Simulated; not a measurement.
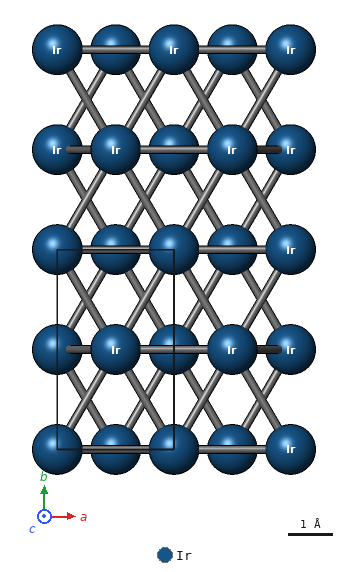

This is the input geometry for a relaxation of crystalline Ir (built on the black phosphorus_64 type). The picture is a ball-and-stick view of the conventional cell (4 times the calculation's cell), repeated 2 × 2 × 1 with one cell outlined, seen along the c axis. Lengths and directions refer to the drawn axes.

Case: black phosphorus type (Cmce, No. 64).

Level of theory: DFT PBE, scalar-relativistic, plane waves, PAW.

The input:
```yaml
crystal:
  lattice:
    - [0.0, 2.3101968896, 4.931338091]
    - [1.3479244399, 0.0, 4.931338091]
    - [1.3479244399, 2.3101968896, 0.0]
  atoms:
    - { symbol: Ir, position: [0.8720676487, 0.8720676487, 0.1279323513] }
    - { symbol: Ir, position: [0.1279323513, 0.1279323513, 0.8720676487] }
basis:
  ecutwfc: 420
kpoints:
  mp_grid: { grid: [18, 18, 18] }
hamiltonian:
  xc: pbe
scf:
  occupations: { method: gaussian, width: 0.1 }
output:
  forces: true
  stress: true
  eigenvalues: true
relax:
  adjacent_minimum: "off"
  f_tol: 0.01
  max_steps: 80
  cell: { stress_tol: 0.05 }
```

Question: What does the optimiser find from here?

Answer: The largest moves relative to the cell, 0.005 Å, are those of Ir1 and Ir2. Ir2 goes along −c. The volume changes by −0.1 %, with a 2.696 → 2.684 Å (−0.5 %), b 4.620 → 4.637 Å (+0.4 %), c unchanged at 9.863 Å. Among the contacts that change: Ir1–Ir1 2.696 → 2.684 Å, Ir1–Ir2 2.524 → 2.514 Å, Ir1–Ir2 (another image) 2.759 → 2.765 Å, Ir1–Ir1 (another image) 2.675 → 2.679 Å. The space group stays Fmmm (No. 69). Over 3 accepted moves (5 points after the start) the energy falls by 1.0 meV per atom. Largest force component: 0.12 eV/Å at the start, 0.00059 eV/Å at the end. The pressure goes from −0.42 to 0.00 GPa. The line search rejected the trial step at point 1 of the run, counted from 0. At 1 point the geometry stayed and the basis and grid were re-selected for the new cell (energy shift of less than 0.05 meV per atom at most each time). The run took of the order of 2.3 core-minutes on a shared host.

The structure at the end:

```
Ir
1.0
     0.00000    2.31856    4.93137
     1.34186    0.00000    4.93137
     1.34186    2.31856    0.00000
Ir
2
Cartesian
  1.3419 2.3186 8.6058
  1.3419 2.3186 1.2569
```
